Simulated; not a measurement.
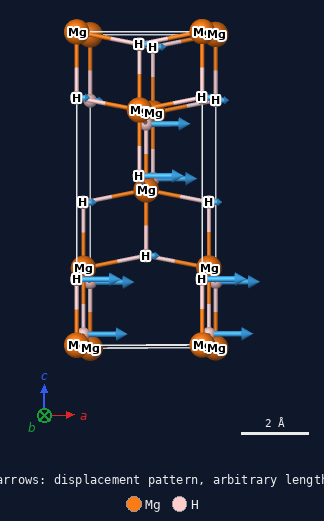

One vibrational mode of a crystal of MgH₂ (a generated structure) at the zone centre. The blue arrows are the displacements of the atoms (eigenvector over the root of the mass), of arbitrary overall length and sign. The picture is a ball-and-stick view of the conventional cell (2 times the calculation's cell), seen from a free direction. Lengths and directions refer to the drawn axes.

These are results of DFT PBE, scalar-relativistic, plane waves, PAW, not measurements. Set-up: plane-wave cutoff 420 eV; k-point mesh 8 × 8 × 8; occupations fixed; no spin polarisation.

Frequencies are those without the non-analytic (LO–TO) term.

Question: What mode is this, and where does it lie in the spectrum?

Answer: This is the E_u mode (doubly degenerate; one member of the set is drawn) at 594 cm⁻¹, optical level 4 of 10, counted from below, infrared-active by symmetry. The Mg atoms hardly move; it mainly bends the H–Mg bonds; the kinetic energy is shared as H 95 %, Mg 5 %. Its infrared intensity is 75 (D/Å)²/amu for the set.

Cost: the PBE phonon run behind this took 5.8 min (wall time) on one thread of Arm Neoverse V1, with a peak memory of 1.2 GiB. Launch command: `dft run input.yaml --threads 1 --pin off --max-ram 2560MiB --backend cpu --events-out ev --progress --plain --runs-dir out`. The host was shared with other jobs. The program was a development build.
